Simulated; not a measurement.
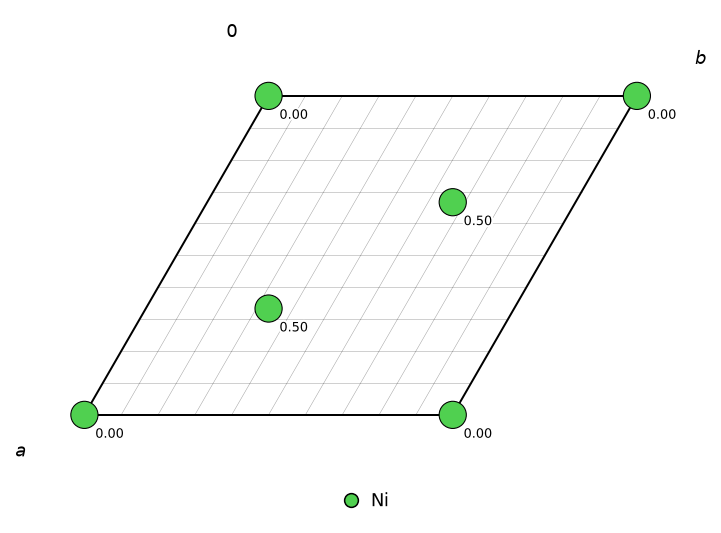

Plan of a unit cell projected along c (a down the page, b across); the numbers are heights as fractions of c, and atoms on the cell's edges are repeated. The grid marks tenths of a and b. Source: the input geometry of an electronic-structure calculation (not necessarily at equilibrium); the starting structure was generated, so it need not be a known form of this composition. All values are computed from the atomic coordinates in the standard setting (tolerance 0.002 Å).

a = 3.934 Å, b = 3.934 Å, c = 2.385 Å, α = 90.00°, β = 90.00°, γ = 120.00°.

**What does the cell contain?**

3 Ni: Ni, Z = 3.

**Which space group?**

P6/mmm, No. 191, primitive hexagonal.

**Give the independent sites, coordinates to two places.**

```json
{"atom": "Ni", "site": "1a", "symmetry": "6/mmm", "x": "0.00", "y": "0.00", "z": "0.00"}
{"atom": "Ni", "site": "2d", "symmetry": "-6m2", "x": "0.33", "y": "0.67", "z": "0.50"}
```

The run behind this (3 atoms in its input) took 59 s (wall time) on 2 threads of Arm Neoverse V1. Command: `dft run input.yaml --threads 2 --pin off --max-ram 5120MiB --backend cpu --events-out ev --progress --plain --runs-dir out`. The host was shared, so the time is rough. The program was a development build.
